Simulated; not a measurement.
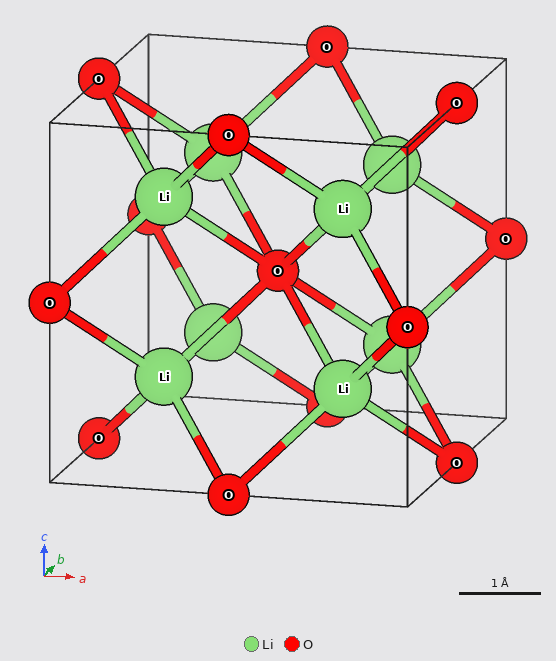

Lattice vibrations of crystalline Li2O (a generated structure), space group Fm-3m (No. 225), at the zone centre. Style: ball-and-stick. Shown: the conventional cell (4 times the calculation's cell), slightly off an axis. Lengths and directions refer to the drawn axes.

Theory: DFT PBE, scalar-relativistic, plane waves, PAW. Settings: plane-wave cutoff 420 eV; k-point mesh 8 × 8 × 8; occupations fixed; no spin polarisation.

Frequencies are those without the non-analytic (LO–TO) term.

**List the optical modes.**

The calculation's cell holds 3 atoms, so there are 6 optical modes, in 2 levels. The optical modes span T₁u + T₂g. No level is unstable.

```tsv
level	symmetry	frequency (cm⁻¹)	activity
1	T₁u	422	infrared-active
2	T₂g	519	Raman-active
```

The modes drawn as arrows (one member of each degenerate set):

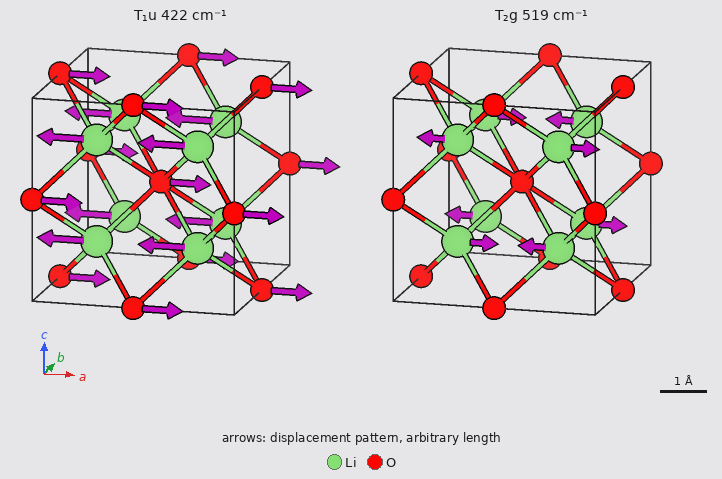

Run time: the PBE phonon run behind this took 84 s on one thread of Arm Neoverse V2, with a peak memory of 0.6 GiB. The host was shared, so the time is rough. The program was a development build.
